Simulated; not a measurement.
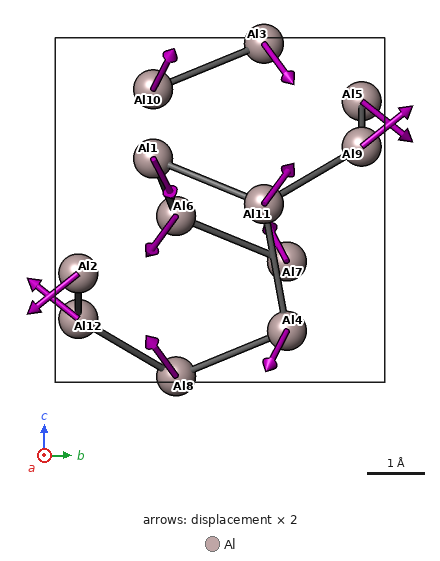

A relaxation of crystalline Al (a generated structure, set up in P6_522) (coarse preliminary run). The starting structure is drawn; purple arrows show the displacements (the part carried along by the change of the cell is left out), magnified 2 times.

Style: ball-and-stick. Shown: the cell of the calculation, along the a axis.

Method: DFT PBE, scalar-relativistic, plane waves, PAW. Set-up: plane-wave cutoff 420 eV; k-point mesh 3 × 3 × 4; occupations gaussian; smearing width 0.1 eV; no spin polarisation; cell and atoms relaxed; force threshold 0.04 eV/Å; at most 70 steps.

### Describe the change and its energy.

After 7 accepted moves (9 points after the start) the energy has fallen by 6.480 eV per cell of the calculation. The largest force component goes from 1.6 to 0.0038 eV/Å. The pressure goes from 16.51 to 0.03 GPa. At 2 points the geometry stayed and the basis and grid were re-selected for the new cell (energy shift of 60.1 meV per cell of the calculation at most each time). The largest moves relative to the cell, 0.59 Å, are those of 12 atoms (Al1, Al2, Al3, Al4 and others). Al1 goes along [−1 1 −2]. The volume changes by +16.6 %, with a = b 6.673 → 7.545 Å (+13.1 %), c 6.045 → 5.513 Å (−8.8 %). Among the contacts that change: Al1–Al8 3.906 → 2.756 Å, Al1–Al8 (another image) 2.366 → 2.756 Å, Al1–Al11 2.383 → 2.629 Å, Al1–Al5 2.466 → 2.624 Å. New near contacts form: Al1–Al8 (3.91 → 2.76 Å), Al2–Al9 (3.91 → 2.76 Å), Al3–Al7 (3.91 → 2.76 Å), Al4–Al11 (3.91 → 2.76 Å). Bond angles that change, for instance: Al5–Al3–Al10 98.8° → 117.9°, Al7–Al3–Al10 108.4° → 90.0°, Al4–Al3–Al10 133.9° → 117.9°. The space group (tolerance 0.01 Å) goes from P6_522 (No. 179) to P6_422 (No. 181).

Cost: the PBE cell relaxation behind this (12 atoms in its input) took 2.2 min on one thread of Intel Xeon at 2.5 GHz (Skylake/Cascade Lake), with a peak memory of 0.44 GiB. The command was `dft run input.yaml --threads 1 --pin off --max-ram 2560MiB --backend cpu --events-out ev --progress --plain --runs-dir out`. The host was shared, and the program was a development build.
